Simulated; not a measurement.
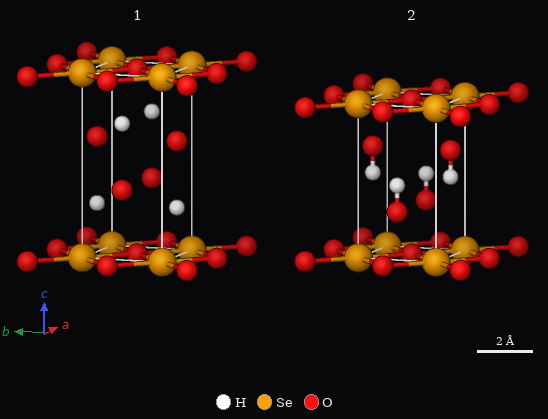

Two geometries of solid H2SeO3 (built on the Hf2CuSb3-115 type type), drawn at one scale. One is the start of a relaxation, the other its converged end. Style: ball-and-stick. Shown: the cell of the calculation, from a free direction.

Level of theory: DFT, PBEsol, plane waves, PAW. Settings: plane-wave cutoff 420 eV; k-point mesh 6 × 6 × 4; occupations fermi dirac; smearing width 0.03 eV; no spin polarisation; cell and atoms relaxed; force threshold 0.01 eV/Å; at most 120 steps.

Which of the two is the end point?

Structure 2 is the relaxed one. The largest moves relative to the cell, 1.44 Å, are those of H atoms. Largest moves by element: H 1.44 Å, O 0.38 Å. Se stays in place. The drawn cell changes as follows: a = b 3.118 → 3.033 Å (−2.7 %), c 6.841 → 5.697 Å (−16.7 %); the volume changes by −21.2 %. Near-neighbour distances that change, for instance: H–O 2.462 → 0.988 Å, O–Se 3.016 → 2.333 Å, O–Se 2.205 → 2.144 Å. New near contacts form: H–O (2.46 → 0.99 Å). The space group stays P-4m2 (No. 115). Over 17 accepted moves (20 points after the start) the energy falls by 9.559 eV per cell of the calculation. Largest force component: 0.99 eV/Å at the start, 0.0009 eV/Å at the end. The pressure goes from −16.55 to 0.00 GPa. At 3 points the geometry stayed and the basis and grid were re-selected for the new cell (energy shift of 21.0 meV per cell of the calculation at most each time).

Limits of the set-up: without a dispersion correction the spacing of layers or molecules that only dispersion holds together is unreliable.

Time and hardware: the PBEsol relaxation behind this (6 atoms in its input) took 45 s of wall time on 2 threads of Arm Neoverse V2, with a peak memory of 0.37 GiB. Launch command: `dft run input.yaml --threads 2 --pin off --max-ram 2211MiB --backend cpu --events-out ev --progress --plain --runs-dir out`. The host was shared, so the time is rough. The program was a development build.
